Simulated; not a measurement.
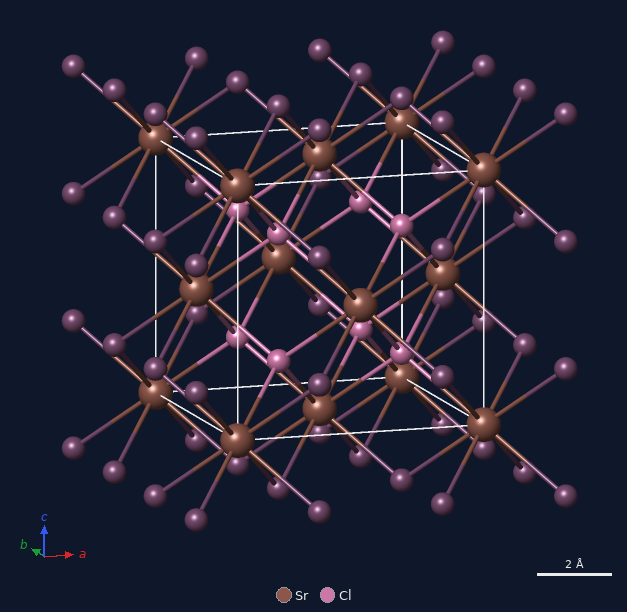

The figure gives a ball-and-stick picture of the atoms, viewed slightly off an axis. One conventional unit cell is framed, with atoms on its boundary repeated. Outside the box, the atoms bonded to those within are drawn, in fainter colours.

SrCl₂, fluorite (CaF₂ type), space group Fm-3m (No. 225), a = 7.041 Å, b = 7.041 Å, c = 7.041 Å, α = 90.00°, β = 90.00°, γ = 90.00°. It goes back to a structure type known for this compound. Earlier steps of the study may have refined or changed the cell and positions. It was the input of a calculation with the program.

This one geometry was computed with an electronic-structure code (DFT, plane waves, PAW) at six levels of theory: PBEsol, LDA, PBE, HSE06, PBE with spin-orbit coupling and r2SCAN.

Which level gives the highest pressure at this volume, and what does that say about its equilibrium volume?

Highest: PBE (0.0 GPa), HSE06 (-0.5 GPa) and PBE with spin-orbit coupling (0.0 GPa), which points to the largest equilibrium volume. Lowest, with the smallest volume: LDA (-3.6 GPa). Levels within 0.5 GPa of each other can't be told apart.

How does the band gap change with the level of theory?

LDA: a gap of 4.78 eV on the k-mesh; PBEsol: a gap of 5.04 eV on the k-mesh; PBE with spin-orbit coupling: a gap of 5.24 eV on the k-mesh; PBE: a gap of 5.24 eV on the k-mesh; r2SCAN: a gap of 5.86 eV on the k-mesh; HSE06: a gap of 6.51 eV on the k-mesh.

Collect the results in a table.

| level | cutoff (eV) | k-mesh of the run's cell | gap (eV) | pressure (GPa) |
| --- | --- | --- | --- | --- |
| PBEsol | 420 | 8×8×8 | 5.04 | -1.9 |
| LDA | 420 | 8×8×8 | 4.78 | -3.6 |
| PBE | 420 | 8×8×8 | 5.24 | 0.0 |
| HSE06 | 420 | 4×4×4 | 6.51 | -0.5 |
| PBE with spin-orbit coupling | 420 | 8×8×8 | 5.24 | 0.0 |
| r2SCAN | 500 | 8×8×8 | 5.86 | -0.7 |

Gaps are taken on the k-mesh, the band path or extra points of each run.

Wall time of the runs with 3 atoms in the input: PBE single point, 2.2 s; LDA single point, 2.6 s; PBEsol single point, 2.8 s; r2SCAN single point, 6.7 s; PBE single point with spin-orbit coupling, 15 s; HSE06 single point, 19 s. They ran on 2 threads (processor not recorded). Each time covers all that its run computed. The program was a development build.
